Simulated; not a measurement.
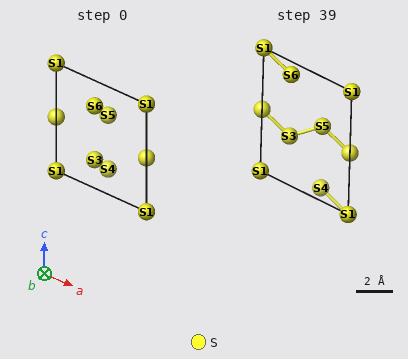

The structure of a crystal of S (built on the Hg_14 type) (coarse preliminary run) before (left) and after (right) a relaxation, at one scale.

The picture is a ball-and-stick view of the cell of the calculation, seen along the b axis.

Case: Hg type (P2_1/c, No. 14).

The calculation used DFT PBE, scalar-relativistic, plane waves, PAW.

The input:
```yaml
crystal:
  lattice:
    - [5.6427774935, 0.0, 0.0]
    - [0.0, 6.1332595778, 0.0]
    - [-2.5310930389, 0.0, 5.579765287]
  atoms:
    - { symbol: S, position: [0.0, 0.0, 0.0] }
    - { symbol: S, position: [0.0, 0.5, 0.5] }
    - { symbol: S, position: [0.425, 0.36, 0.265] }
    - { symbol: S, position: [0.575, 0.86, 0.235] }
    - { symbol: S, position: [0.575, 0.64, 0.735] }
    - { symbol: S, position: [0.425, 0.14, 0.765] }
basis:
  ecutwfc: 420
kpoints:
  mp_grid: { grid: [4, 4, 4] }
hamiltonian:
  xc: pbe
scf:
  occupations: { method: gaussian, width: 0.1 }
  lower_state_search: "off"
output:
  forces: true
  stress: true
  eigenvalues: true
relax:
  adjacent_minimum: "off"
  f_tol: 0.04
  max_steps: 70
  cell: { stress_tol: 0.4 }
```

Q: What changed between the two?

A: Over 32 accepted moves (39 points after the start) the energy falls by 1415 meV per atom. The largest force component goes from 0.73 to 0.0039 eV/Å. The pressure goes from −11.28 to 0.01 GPa. The line search rejected the trial steps at points 5, 11, 13, 19, 23, 29 of the run, counted from 0. At 1 point the geometry stayed and the basis and grid were re-selected for the new cell (energy shift of 1.0 meV per atom at most each time). The largest moves relative to the cell, 1.60 Å, are those of S3, S4, S5 and S6. S6 goes roughly along [−1 −1 1]. Cell: a 5.643 → 5.589 Å (−1.0 %), b 6.133 → 6.078 Å (−0.9 %), c 6.127 → 7.001 Å (+14.3 %), β 114.4° → 114.8°. Volume +11.8 %. Near-neighbour distances that change, for instance: S1–S4 3.379 → 2.181 Å, S3–S5 3.153 → 1.970 Å. New near contacts form: S1–S4 (3.38 → 2.18 Å), S1–S6 (3.38 → 2.18 Å), S2–S3 (3.38 → 2.18 Å), S2–S5 (3.38 → 2.18 Å). The space group stays P2_1/c (No. 14).

Cost: the PBE cell relaxation behind this (6 atoms in its input) took 2.6 min of wall time on one thread (processor not recorded). The program was a development build.
